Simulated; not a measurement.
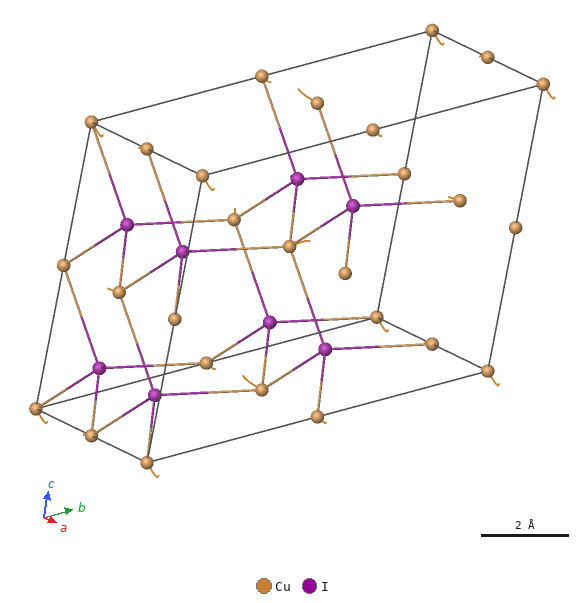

First-principles dynamics of a 16-atom cell of CuI (built on the zincblende type), 58 fs long. Lines trace each atom's path, in the colour of its element; spheres stand at the starting positions. Seen slightly off an axis in the reduced simulation cell.

Theory: DFT, PBEsol, plane waves, PAW. Settings: plane-wave cutoff 420 eV; k-point mesh 2 × 2 × 2; Fermi-Dirac smearing 0.146 eV; constant energy (NVE); velocities drawn for 1700 K; time step 2 fs.

Describe the motion.

In the second half of the run the atoms are, in the root-mean-square, this far from where they began (common drift taken out): Cu 0.32 Å, I 0.18 Å. The run lasts only 58 fs, too short to tell vibration from diffusion. The mean temperature in the second half is 744 K (standard deviation 108 K). The first frame carries almost no forces, so kinetic energy first flows into potential energy: the temperature drops from 1700 to 650 K within 48 fs, and without a thermostat its mean stays below the start. The potential energy is still drifting at the end, so the run hasn't reached equilibrium. The potential energy in the second half lies on average 116 meV per atom above the first frame. The run was cut off by its time limit after 29 steps.

The run took 7.6 min on 4 threads of Arm Neoverse N1, on a shared host, peak memory 2.1 GiB.
